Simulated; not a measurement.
# The perfect armchair BP nanoribbon (N = 9, H edges), part 2 of 3

Wanted: the relaxed geometry and the bands of the armchair BP nanoribbon (N = 9, H edges).

DFT PBE, plane waves, PAW; relaxation of a wire's period (the session's first sound run).

So far. Step 2 (Relaxing the period): The cell's length comes to 5.580 Å with spin left out.

### Step 3. The perfect wire

This step: DFT PBE, plane waves, PAW; bands of a perfect wire.

At the relaxed period the bands are computed along the axis; those that cross an energy going forward count the channels that a perfect wire would open there.

Input file input.yaml:

```yaml
crystal:
  lattice:
    - [22.277, 0.0, 0.0]
    - [0.0, 7.0, 0.0]
    - [0.0, 0.0, 5.5801529888]
  atoms:
    - { symbol: B, position: [0.211267108, 0.5, 0.99953617] }
    - { symbol: B, position: [0.355659873, 0.5, 0.001434903] }
    - { symbol: B, position: [0.499993, 0.5, 0.001812346] }
    - { symbol: B, position: [0.644326127, 0.5, 0.001434903] }
    - { symbol: B, position: [0.788718892, 0.5, 0.99953617] }
    - { symbol: P, position: [0.214518842, 0.5, 0.324306935] }
    - { symbol: P, position: [0.355900277, 0.5, 0.334572732] }
    - { symbol: P, position: [0.499993, 0.5, 0.335341112] }
    - { symbol: P, position: [0.644085723, 0.5, 0.334572732] }
    - { symbol: P, position: [0.785467158, 0.5, 0.324306935] }
    - { symbol: H, position: [0.15996652, 0.5, 0.452397109] }
    - { symbol: H, position: [0.84001948, 0.5, 0.452397109] }
    - { symbol: B, position: [0.284055392, 0.5, 0.502509829] }
    - { symbol: B, position: [0.428017531, 0.5, 0.502330179] }
    - { symbol: B, position: [0.571968469, 0.5, 0.502330179] }
    - { symbol: B, position: [0.715930608, 0.5, 0.502509829] }
    - { symbol: P, position: [0.283462369, 0.5, 0.836318681] }
    - { symbol: P, position: [0.427963917, 0.5, 0.834980596] }
    - { symbol: P, position: [0.572022083, 0.5, 0.834980596] }
    - { symbol: P, position: [0.716523631, 0.5, 0.836318681] }
    - { symbol: H, position: [0.164168115, 0.5, 0.896978787] }
    - { symbol: H, position: [0.835817885, 0.5, 0.896978787] }
kpoints:
  mp_grid: { grid: [1, 1, 15] }
  band_path: { path: ["Γ", Z], npoints: 90 }
scf:
  occupations: { method: fermi_dirac, width: 0.05 }
hamiltonian:
  xc: pbe
output:
  dos: { e_range: [-5, 4] }
  write_potential: true
  write_density: true
  volumetric_format: npy
```

Run with:

```
$ dft run input.yaml --threads 4 --pin off --max-ram 16384MiB --backend cpu --events-out ev --progress --plain --runs-dir out
```

Numbers of over 12 decimals in the logs are rounded to 6 here.

Output:

```text
[...]
Crystal: 22 atoms, lattice volume = 870.163 Å³
Basis set: ecut = 420 eV, 16971 PW (Γ)
Bands: 60, of which v1, the nominal top of the filled ones, is band 38 counted from 1 (37 counted from 0)
Symmetry: 4 space group operations
[...]
k-points: 8 of 15 (time reversal used)
[...]
SCF iter   1: F=—  HF=-8267.697293 eV  |F-HF|=—  |Δ(HF+E_count)|=         —  Δρ=1.64e-3  dr2=5.49e-2  ethr=1.77e-3  ⟨swp⟩=10.5  Hψ=3135  notcnv=0  defer=57
[...]
SCF iter   8: F=-8267.715902 eV  HF=-8267.715901 eV  |F-HF|=8.61e-8  |Δ(HF+E_count)|=   1.89e-6  Δρ=2.61e-6  dr2=6.32e-8  ethr=1.32e-10  ⟨swp⟩=21.5  Hψ=3510  notcnv=0
SCF 1 converged in 8 iterations: F = -8267.715902 eV  dr2 = 6.32e-8
[...]
NSCF: frozen V_eff on 91 k-points
WARN: The output density's exchange-correlation potential varies sharply where the density is thin. Do not read a vacuum level from v_tot or v_xc, or from such a field of the output density. On a cell that repeats whose density bears no net charge and no dipole along the vacuum's axis use v_es (v_loc + v_h of the components); under efield.dipole_correction with no amplitude use v_es + v_field, which holds any externa [...]
SCF converged after 8 iterations
Free energy (F): -8267.715902 eV
[...]
Internal energy: -8267.715897 eV  (E = F + TS)
E sigma→0 (E₀):  -8267.715899 eV
Entropy (-TS):   -0.000005 eV (-0.000 meV/atom)
Fermi energy:    -0.953628 eV
[...]
--- Band table (eV; the first three rows and the last of 8) ---
  k-point 0: bands = [... 34 lower, -2.3213, -1.9641, -1.7749, -1.4837, -0.4236, -0.1113, -0.0473, 0.0584, ... 18 higher]
  k-point 1: bands = [... 34 lower, -2.4184, -2.0687, -1.8042, -1.6023, -0.3052, -0.0625, 0.0384, 0.1828, ... 18 higher]
  k-point 2: bands = [... 34 lower, -2.6466, -2.3248, -1.8864, -1.8653, -0.0426, -0.0211, 0.3407, 0.5080, ... 18 higher]
  k-point 7: bands = [... 34 lower, -3.3483, -2.9684, -2.7264, -2.4957, 0.2600, 0.5640, 0.9665, 1.5733, ... 18 higher]
```

Run time: 2 min. Hardware: 4 threads of Arm Neoverse V1, shared host; peak memory 2.9 GiB; 7.8 min of CPU time.

Reading the cycles: dr2 is the Hartree energy of the density residual (eV), the measure of convergence; HF is the Harris–Foulkes estimate of the energy, which meets the free energy F at convergence.

Numbers from this step:

```
band gap : 1.060 eV
```

The electronic bands at the labelled points (eV, zero at the Fermi level):

| point | band 35 | band 36 | band 37 | band 38 | band 39 | band 40 | band 41 | band 42 |
| --- | --- | --- | --- | --- | --- | --- | --- | --- |
| Γ | -1.37 | -1.01 | -0.82 | -0.53 | 0.53 | 0.84 | 0.91 | 1.01 |
| Z | -2.46 | -1.97 | -1.82 | -1.54 | 1.21 | 1.55 | 1.88 | 2.57 |

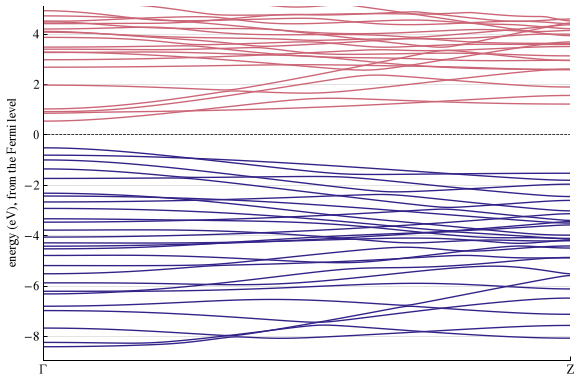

Electronic bands along the path; lines of filled and empty bands in two colours.

The gap is 1.06 eV, with spin left out.

On this path the gap is direct, 1.06 eV, with the valence top at Γ and the conduction bottom at Γ.

### Step 4. Strain along the wire, period over the relaxed period 0.96, k-mesh 1×1×12

This step: DFT PBE, plane waves, PAW; relaxation at a fixed period.

The period is set to 0.96 times the relaxed one and the atoms relax within it: strain changes bond lengths and angles, which shifts the bands against each other. Against the first PBE run of this kind, the mesh along the wire has 12 points against 15.

The cell differs from the one that the last finished run ended in (c 5.580 → 5.357 Å).

Edit input.yaml of step 3 so:

```diff
@@ -4,3 +4,3 @@
     - [0.0, 7.0, 0.0]
-    - [0.0, 0.0, 5.5801529888]
+    - [0.0, 0.0, 5.3569468693]
   atoms:
@@ -29,3 +29,3 @@
 kpoints:
-  mp_grid: { grid: [1, 1, 15] }
+  mp_grid: { grid: [1, 1, 12] }
   band_path: { path: ["Γ", Z], npoints: 90 }
@@ -35,6 +35,6 @@
   xc: pbe
+relax:
+  max_steps: 40
+  f_tol: 0.02
 output:
-  dos: { e_range: [-5, 4] }
-  write_potential: true
-  write_density: true
-  volumetric_format: npy
+  stress: true
```

Output:

```text
Warning: output.stress: scf.convergence.dr2_threshold = 1e-7 eV (the SCF's general default) is looser than the 2.2e-9 eV advised for a printed stress (1e-10 eV for each atom of the cell: 22). What an SCF threshold leaves in a stress goes as its square root, and in the free energy as the threshold itself, and one threshold admits the most on a small cell: [figures from the program's tests cut] Every solve of this run  [...]
[...]
Crystal: 22 atoms, lattice volume = 835.357 Å³
Basis set: ecut = 420 eV, 16281 PW (Γ), exchange–correlation on 300×96×72 points (8 copies of the dense FFT grid, shifted against one another)
Bands: 60, of which v1, the nominal top of the filled ones, is band 38 counted from 1 (37 counted from 0)
Symmetry: 4 space group operations
[...]
k-points: 7 of 12 (time reversal used)
[...]
SCF iter   1: F=—  HF=-8266.997431 eV  |F-HF|=—  |Δ(HF+E_count)|=         —  Δρ=1.71e-3  dr2=6.13e-2  ethr=1.77e-3  ⟨swp⟩=11.1  Hψ=2836  notcnv=0  defer=52
[...]
SCF iter   7: F=-8267.013426 eV  HF=-8267.013424 eV  |F-HF|=2.09e-6  |Δ(HF+E_count)|=   4.84e-5  Δρ=7.71e-6  dr2=5.69e-7  ethr=1.32e-8  ⟨swp⟩=5.0  Hψ=1298  notcnv=0
SCF 1 converged in 7 iterations: F = -8267.013426 eV  dr2 = 5.69e-7
[...]
relax step   1: F+E_penalty+E_count = -8267.01342570 eV  Δ(F+E_penalty+E_count) = +0.000e0 eV  max|allowed force component| = 1.078e0 eV/Å  Δτ_max = 0.0000 Å  (7 SCF iters, dr2 threshold 1.00e-5 eV, accepted)
[...]
SCF iter   6: F=-8267.174771 eV  HF=-8267.174777 eV  |F-HF|=5.82e-6  |Δ(HF+E_count)|=   2.38e-5  Δρ=2.17e-5  dr2=1.01e-5  ethr=9.56e-8  ⟨swp⟩=3.4  Hψ=1332  notcnv=0
SCF 2 converged in 6 iterations: F = -8267.174771 eV  dr2 = 1.01e-5
[...]
relax step   2: F+E_penalty+E_count = -8267.17477135 eV  Δ(F+E_penalty+E_count) = -1.613e-1 eV  max|allowed force component| = 5.356e-1 eV/Å  Δτ_max = 0.0679 Å  (6 SCF iters, dr2 threshold 7.27e-5 eV, accepted)
SCF iter   1: F=—  HF=-8267.242763 eV  |F-HF|=—  |Δ(HF+E_count)|=         —  Δρ=3.50e-3  dr2=7.72e-2  ethr=1.01e-3  ⟨swp⟩=5.6  Hψ=1028  notcnv=0  defer=92
[...]
SCF iter   6: F=-8267.224625 eV  HF=-8267.224628 eV  |F-HF|=3.13e-6  |Δ(HF+E_count)|=   1.50e-6  Δρ=2.04e-5  dr2=6.86e-6  ethr=2.36e-8  ⟨swp⟩=5.3  Hψ=1409  notcnv=0
SCF 3 converged in 6 iterations: F = -8267.224625 eV  dr2 = 6.86e-6
[...]
relax step   3: F+E_penalty+E_count = -8267.22462479 eV  Δ(F+E_penalty+E_count) = -4.985e-2 eV  max|allowed force component| = 4.914e-2 eV/Å  Δτ_max = 0.0545 Å  (6 SCF iters, dr2 threshold 1.79e-5 eV, accepted)
SCF iter   1: F=—  HF=-8267.224933 eV  |F-HF|=—  |Δ(HF+E_count)|=         —  Δρ=1.66e-4  dr2=1.82e-4  ethr=1.62e-6  ⟨swp⟩=2.7  Hψ=911  notcnv=0  defer=92
[...]
SCF iter   6: F=-8267.224890 eV  HF=-8267.224890 eV  |F-HF|=2.00e-9  |Δ(HF+E_count)|=   4.36e-9  Δρ=9.47e-7  dr2=1.07e-8  ethr=1.32e-10  ⟨swp⟩=4.9  Hψ=1262  notcnv=0
SCF 4 converged in 6 iterations: F = -8267.224890 eV  dr2 = 1.07e-8
[...]
relax step   4: F+E_penalty+E_count = -8267.22488978 eV  Δ(F+E_penalty+E_count) = -2.650e-4 eV  max|allowed force component| = 1.335e-2 eV/Å  Δτ_max = 0.0020 Å  (6 SCF iters, accepted)
[...]
the band table was solved once a step of the walk had ended and its energy, with any forces and stress, was formed, with the checks that follow a solve (3208 applications of the Hamiltonian). They found nothing against the state; the energy, forces and stress were not computed again (output.eigenvalues in the input reference)
[...]
SCF converged after 6 iterations
Free energy (F): -8267.224890 eV
[...]
Internal energy: -8267.224876 eV  (E = F + TS)
E sigma→0 (E₀):  -8267.224883 eV
Entropy (-TS):   -0.000013 eV (-0.001 meV/atom)
Fermi energy:    -0.746911 eV
[...]
--- Forces (eV/Å), atoms counted from 1 ---
  atom   1  B     -0.01334655    -0.00000000    -0.00339074
  atom   2  B      0.00046395    -0.00000000    -0.00030171
  atom   3  B     -0.00000000    -0.00000000     0.00033019
  atom   4  B     -0.00046395    -0.00000000    -0.00030171
  atom   5  B      0.01334655    -0.00000000    -0.00339074
  atom   6  P     -0.00798968     0.00000000     0.00559409
  atom   7  P      0.00151599    -0.00000000    -0.00016404
  atom   8  P      0.00000000     0.00000000    -0.00110613
  atom   9  P     -0.00151599    -0.00000000    -0.00016404
  atom  10  P      0.00798968    -0.00000000     0.00559409
  atom  11  H      0.00783949     0.00000000    -0.00509293
  atom  12  H     -0.00783949    -0.00000000    -0.00509293
  atom  13  B      0.00086579     0.00000000    -0.00107515
  atom  14  B      0.00058964     0.00000000    -0.00092355
  atom  15  B     -0.00058964     0.00000000    -0.00092355
  atom  16  B     -0.00086579    -0.00000000    -0.00107515
  atom  17  P      0.00138892     0.00000000     0.00146644
  atom  18  P      0.00104709     0.00000000     0.00104619
  atom  19  P     -0.00104709    -0.00000000     0.00104619
  atom  20  P     -0.00138892    -0.00000000     0.00146644
  atom  21  H      0.01091095     0.00000000     0.00322509
  atom  22  H     -0.01091095    -0.00000000     0.00322509
  max |Σ_I F_I| component: 8.55e-6 eV/Å
--- Stress (GPa, compression-positive) ---
       -0.008586      -0.000000      -0.000000
       -0.000000       0.339749      -0.000000
       -0.000000      -0.000000       4.625031
  P = ⅓ Tr σ = 1.6521 GPa (16.521 kbar)
--- Band table (eV; the first three rows and the last of 7) ---
  k-point 0: bands = [... 34 lower, -1.9721, -1.7371, -1.6139, -1.2235, -0.2698, 0.0939, 0.2110, 0.3258, ... 18 higher]
  k-point 1: bands = [... 34 lower, -2.1472, -1.8291, -1.7467, -1.4217, -0.0831, 0.1825, 0.3296, 0.5422, ... 18 higher]
  k-point 2: bands = [... 34 lower, -2.5427, -2.2263, -1.8650, -1.8111, 0.1974, 0.2745, 0.7915, 1.0049, ... 18 higher]
  k-point 6: bands = [... 34 lower, -3.3354, -2.8489, -2.7112, -2.4366, 0.3311, 0.6971, 0.9885, 1.7779, ... 18 higher]
--- Relaxed structure (4 steps of the walk, 4 accepted, 0 SCFs on fresh bases) ---
  F+E_penalty+E_count = -8267.22488978 eV   max|allowed force component| = 1.335e-2 eV/Å
  atoms:
    - { symbol: B, position: [0.206890, 0.500000, 0.994167] }
    - { symbol: B, position: [0.353863, 0.500000, -0.00122569] }
    - { symbol: B, position: [0.499993, 0.500000, -0.000723362] }
    - { symbol: B, position: [0.646123, 0.500000, -0.00122569] }
    - { symbol: B, position: [0.793096, 0.500000, 0.994167] }
    - { symbol: P, position: [0.210300, 0.500000, 0.328336] }
    - { symbol: P, position: [0.354189, 0.500000, 0.337262] }
    - { symbol: P, position: [0.499993, 0.500000, 0.337802] }
    - { symbol: P, position: [0.645797, 0.500000, 0.337262] }
    - { symbol: P, position: [0.789686, 0.500000, 0.328336] }
    - { symbol: H, position: [0.157331, 0.500000, 0.471875] }
    - { symbol: H, position: [0.842655, 0.500000, 0.471875] }
    - { symbol: B, position: [0.281440, 0.500000, 0.499263] }
    - { symbol: B, position: [0.427161, 0.500000, 0.499677] }
    - { symbol: B, position: [0.572825, 0.500000, 0.499677] }
    - { symbol: B, position: [0.718546, 0.500000, 0.499263] }
    - { symbol: P, position: [0.280759, 0.500000, 0.839365] }
    - { symbol: P, position: [0.427047, 0.500000, 0.837537] }
    - { symbol: P, position: [0.572939, 0.500000, 0.837537] }
    - { symbol: P, position: [0.719227, 0.500000, 0.839365] }
    - { symbol: H, position: [0.161016, 0.500000, 0.879148] }
    - { symbol: H, position: [0.838970, 0.500000, 0.879148] }
```

The job ended after 2.2 min (4 threads; peak memory 2.9 GiB).

Relaxation path:

| step | energy less that of the first step (eV) | largest force component (eV/Å) |
| --- | --- | --- |
| 1 | 0.0000 | 1.0783 |
| 2 | -0.1613 | 0.5356 |
| 3 | -0.2112 | 0.0491 |
| 4 | -0.2115 | 0.0133 |

Forces are held to the 4 operations that the run works with; a distortion that breaks them can't arise in this run.

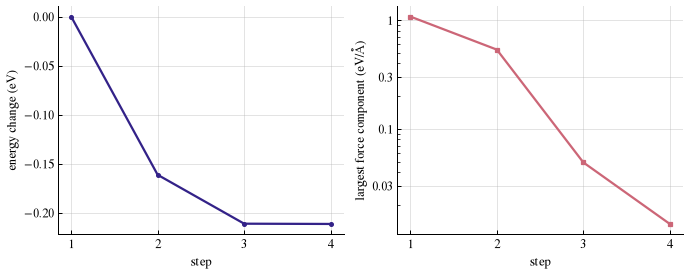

Energy and largest force along the relaxation.

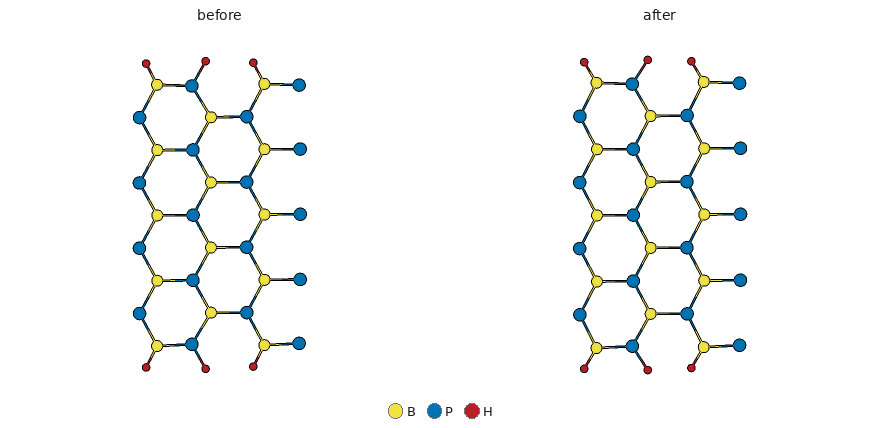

The structure before and after the relaxation, drawn at the same scale.

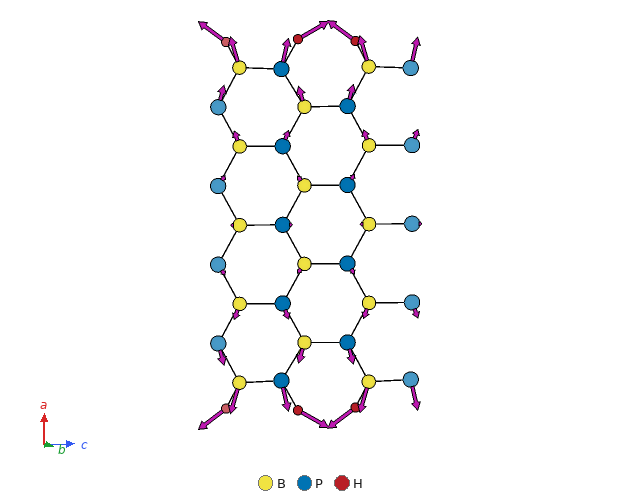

Displacements in the relaxation, exaggerated; the longest in the cell stands for 0.12 Å. Some periodic images of atoms are drawn too.

The atoms that moved most (Å):

| atom | dx | dy | dz | length |
| --- | --- | --- | --- | --- |
| H12 | 0.059 | 0.000 | 0.104 | 0.120 |
| H11 | -0.059 | 0.000 | 0.104 | 0.120 |
| H21 | -0.070 | 0.000 | -0.096 | 0.119 |
| H22 | 0.070 | 0.000 | -0.096 | 0.119 |
| B1 | -0.098 | 0.000 | -0.029 | 0.102 |
| B5 | 0.098 | 0.000 | -0.029 | 0.102 |
| P10 | 0.094 | 0.000 | 0.022 | 0.096 |
| P6 | -0.094 | 0.000 | 0.022 | 0.096 |

Final coordinates:

```xyz
22
Lattice="22.2770 0.0000 0.0000 0.0000 7.0000 0.0000 0.0000 0.0000 5.3569" Properties=species:S:1:pos:R:3
B     4.6089    3.5000    5.3257
B     7.8830    3.5000   -0.0066
B    11.1383    3.5000   -0.0039
B    14.3937    3.5000   -0.0066
B    17.6678    3.5000    5.3257
P     4.6849    3.5000    1.7589
P     7.8903    3.5000    1.8067
P    11.1383    3.5000    1.8096
P    14.3864    3.5000    1.8067
P    17.5918    3.5000    1.7589
H     3.5049    3.5000    2.5278
H    18.7718    3.5000    2.5278
B     6.2696    3.5000    2.6745
B     9.5159    3.5000    2.6767
B    12.7608    3.5000    2.6767
B    16.0071    3.5000    2.6745
P     6.2545    3.5000    4.4964
P     9.5133    3.5000    4.4866
P    12.7634    3.5000    4.4866
P    16.0222    3.5000    4.4964
H     3.5869    3.5000    4.7095
H    18.6897    3.5000    4.7095
```

This step gave:

```yaml
band_gap: 0.9537 eV
```

The electronic bands at the labelled points (eV, zero at the Fermi level):

| point | band 35 | band 36 | band 37 | band 38 | band 39 | band 40 | band 41 | band 42 |
| --- | --- | --- | --- | --- | --- | --- | --- | --- |
| Γ | -1.23 | -0.99 | -0.87 | -0.48 | 0.48 | 0.84 | 0.96 | 1.07 |
| Z | -2.59 | -2.10 | -1.96 | -1.69 | 1.08 | 1.44 | 1.74 | 2.52 |

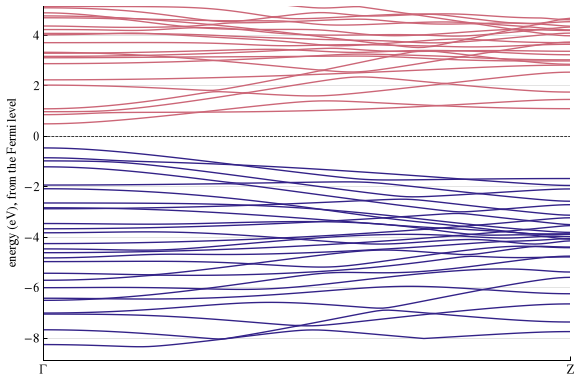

Electronic bands along the path; lines of filled and empty bands in two colours.

The gap is 0.954 eV, against 1.06 eV under PBE at the relaxed period.

### Step 5. Strain along the wire, period over the relaxed period 0.98, k-mesh 1×1×11

The period is set to 0.98 times the relaxed one and the atoms relax within it: strain changes bond lengths and angles, which shifts the bands against each other. Against the first PBE run of this kind, the mesh along the wire has 11 points against 15.

The cell differs from the one that the last finished run ended in (c 5.357 → 5.469 Å).

Edit input.yaml of step 4 so:

```diff
@@ -4,3 +4,3 @@
     - [0.0, 7.0, 0.0]
-    - [0.0, 0.0, 5.3569468693]
+    - [0.0, 0.0, 5.468549929]
   atoms:
@@ -29,3 +29,3 @@
 kpoints:
-  mp_grid: { grid: [1, 1, 12] }
+  mp_grid: { grid: [1, 1, 11] }
   band_path: { path: ["Γ", Z], npoints: 90 }
```

Output:

```text
[...]
Crystal: 22 atoms, lattice volume = 852.760 Å³
Basis set: ecut = 420 eV, 16619 PW (Γ), exchange–correlation on 300×96×80 points (8 copies of the dense FFT grid, shifted against one another)
Bands: 60, of which v1, the nominal top of the filled ones, is band 38 counted from 1 (37 counted from 0)
Symmetry: 4 space group operations
[...]
- { symbol: B, position: [0.427614, 0.5, 0.501101] }
    - { symbol: B, position: [0.572372, 0.5, 0.501101] }
    - { symbol: B, position: [0.717172, 0.5, 0.500993] }
    - { symbol: P, position: [0.282174, 0.5, 0.837760] }
    - { symbol: P, position: [0.427528, 0.5, 0.836120] }
    - { symbol: P, position: [0.572458, 0.5, 0.836120] }
    - { symbol: P, position: [0.717812, 0.5, 0.837760] }
    - { symbol: H, position: [0.162663, 0.5, 0.887961] }
    - { symbol: H, position: [0.837323, 0.5, 0.887961] }
[key lines of the parts left out:]
SCF converged after 5 iterations
Free energy (F): -8267.595903 eV
Fermi energy:    -0.853005 eV
P = ⅓ Tr σ = 0.8547 GPa (8.547 kbar)
```

Elapsed: 2.2 min, on 4 threads; peak memory 3 GiB; 8.8 min of CPU time.

Step by step:

| step | energy less that of the first step (eV) | largest force component (eV/Å) |
| --- | --- | --- |
| 1 | 0.0000 | 0.4714 |
| 2 | -0.0369 | 0.2371 |
| 3 | -0.0474 | 0.0200 |
| 4 | -0.0474 | 0.0203 |
| 5 | -0.0474 | 0.0049 |

Forces are held to the 4 operations that the run works with; a distortion that breaks them can't arise in this run.

The atoms that moved most (Å):

| atom | dx | dy | dz | length |
| --- | --- | --- | --- | --- |
| H11 | -0.028 | 0.000 | 0.054 | 0.061 |
| H12 | 0.028 | 0.000 | 0.054 | 0.061 |
| H21 | -0.034 | 0.000 | -0.049 | 0.060 |
| H22 | 0.034 | 0.000 | -0.049 | 0.060 |
| B5 | 0.047 | 0.000 | -0.014 | 0.050 |
| B1 | -0.047 | 0.000 | -0.014 | 0.050 |
| P10 | 0.046 | 0.000 | 0.011 | 0.047 |
| P6 | -0.046 | 0.000 | 0.011 | 0.047 |

The relaxed structure:

```xyz
22
Lattice="22.2770 0.0000 0.0000 0.0000 7.0000 0.0000 0.0000 0.0000 5.4685" Properties=species:S:1:pos:R:3
B     4.6589    3.5000    5.4516
B     7.9040    3.5000    0.0013
B    11.1383    3.5000    0.0034
B    14.3727    3.5000    0.0013
B    17.6178    3.5000    5.4516
P     4.7330    3.5000    1.7845
P     7.9103    3.5000    1.8363
P    11.1383    3.5000    1.8397
P    14.3664    3.5000    1.8363
P    17.5437    3.5000    1.7845
H     3.5358    3.5000    2.5278
H    18.7409    3.5000    2.5278
B     6.3002    3.5000    2.7397
B     9.5260    3.5000    2.7403
B    12.7507    3.5000    2.7403
B    15.9764    3.5000    2.7397
P     6.2860    3.5000    4.5813
P     9.5240    3.5000    4.5724
P    12.7527    3.5000    4.5724
P    15.9907    3.5000    4.5813
H     3.6236    3.5000    4.8559
H    18.6530    3.5000    4.8559
```

The gap is 1.00 eV, against 1.06 eV under PBE at the relaxed period.

(Part 2 of 3 ends here.)

[Logs are printed without paths, hosts, clocks, repeated set-up lines and the standing remarks that a program may print on its own settings, such as how far it seeks lower states.]

[Hosts, paths, dates, database ids (printed as entryN), source tags and the programs' standing remarks are cut or masked in the printed files.]
